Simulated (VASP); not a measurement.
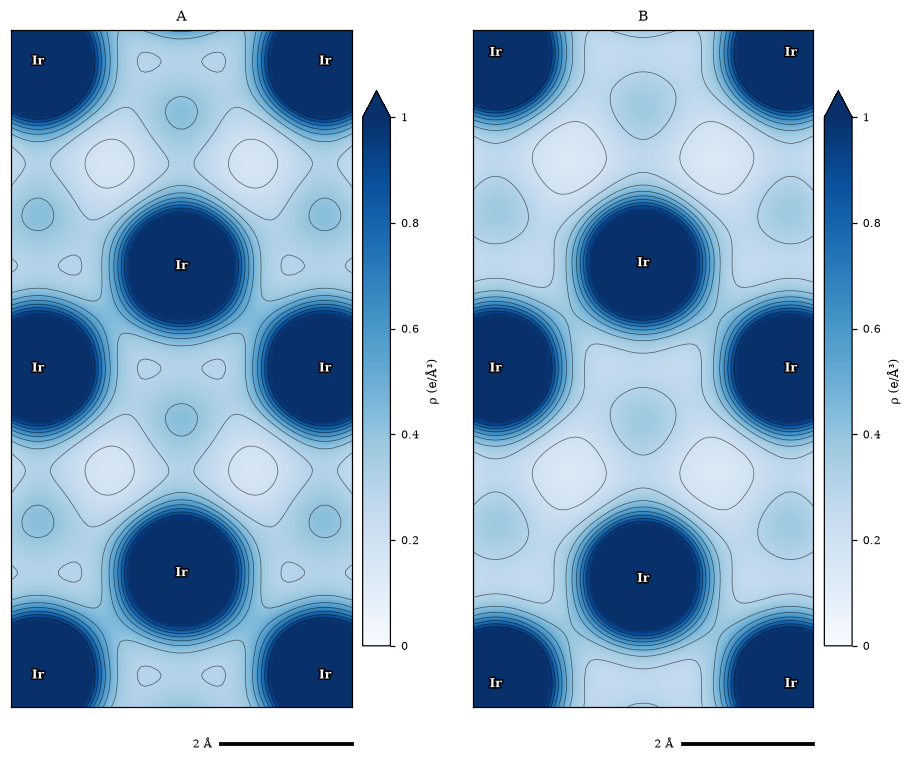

Ir. The valence charge density (pseudo) of two cells that differ in size, on the (110) plane of each (indices in the axes of the calculation cell), at one length scale and on one colour scale: B has 15.3 Å³ an atom and A 14.1.

All numbers below come from Kohn-Sham DFT of a periodic cell, BLYP, VASP PAW PBE potentials, recommended (VASP 6.6.1).

In a PAW calculation such maps are meaningful between the atoms, not at the nuclei.

**What changes from the larger cell to the smaller?**

From the larger cell to the smaller, the shortest Ir–Ir contact goes from 2.78 to 2.71 Å, and the density at its midpoint from 0.39 to 0.44 e/Å³; the pressure goes from 2.2 to 33 GPa.

Cost: of two timed runs behind this (BLYP single point; inputs of 2 atoms), the shorter took 79 s of wall time and the longer 1.8 min, on one MPI rank of AMD EPYC 7R13 (Zen 3). The hosts were shared, so the times are rough.
